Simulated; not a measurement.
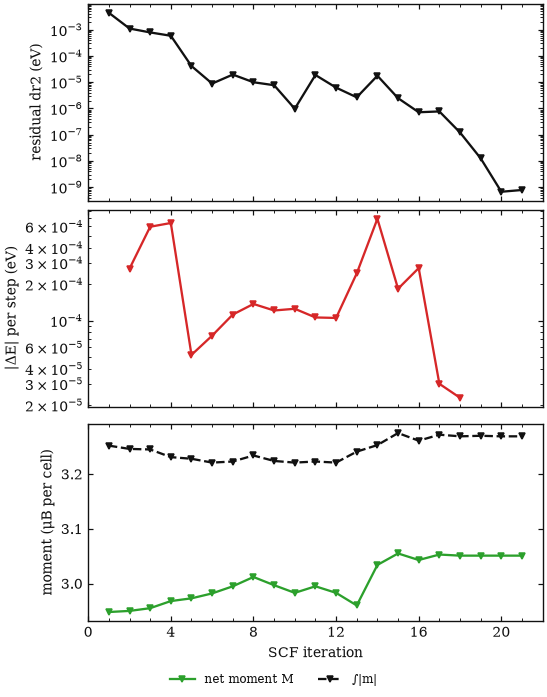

The plot shows the SCF iterations of a calculation: density residual dr2, step-to-step change of the Harris–Foulkes energy, magnetic moments. The run starts from the density of an earlier run. Energy differences below 3 × 10⁻⁶ eV aren't drawn. dr2 is the charge part; the magnetisation has a residual of its own.

Program: an electronic-structure code.

```
crystal:
  lattice:
    - [1.4990616761, 0.8654836622, 6.0379595196]
    - [-1.4990616761, 0.8654836622, 6.0379595196]
    - [0.0, -1.7309673245, 6.0379595196]
  atoms:
    - { symbol: Pd, position: [0.0, 0.0, 0.0], spin: -0.09 }
    - { symbol: Cr, position: [0.5, 0.5, 0.5], spin: 2.75 }
    - { symbol: O, position: [0.1113206501, 0.1113206501, 0.1113206501] }
    - { symbol: O, position: [0.8886793499, 0.8886793499, 0.8886793499] }
basis:
  ecutwfc: 420
  ecutrho_ratio: 4
kpoints:
  mp_grid: { grid: [6, 6, 6] }
hamiltonian:
  xc: pbe
  hubbard: { sites: [{ species: Cr, l: d, u_eff: 3.7 }] }
scf:
  occupations: { method: gaussian, width: 0.05 }
  lower_state_search: "off"
output:
  forces: true
  stress: true
  eigenvalues: true
  populations: true
  hubbard: { sites: [{ species: Cr, l: d }] }
magnetization:
  spin_polarized: true
checkpoint:
  read: start.run
  write: ck
  compress: false
  write_wavefunctions: false
  write_every: 100000
```

Command:
```bash
dft run input.yaml --threads 2 --pin off --max-ram 2662MiB --backend cpu --events-out ev --progress --plain --runs-dir out
```

**Did the calculation converge?**

It converged, after 21 iterations. The residual falls unevenly and jumps up by a factor of two or more 3 times on the way down, most sharply at step 11 (by a factor of about 20). The program put off closing at iteration 20, as the moment had not settled.

**What happens to the magnetisation?**

The net moment goes from 2.9 to 3.1 μB per cell. ∫|m| ends at 3.3 μB.

Cost: the PBE+U single point behind this (4 atoms in its input) took 7.2 s of wall time on 2 threads of Arm Neoverse V2, with a peak memory of 0.42 GiB. The host was shared, so the time is rough. The program was a development build.
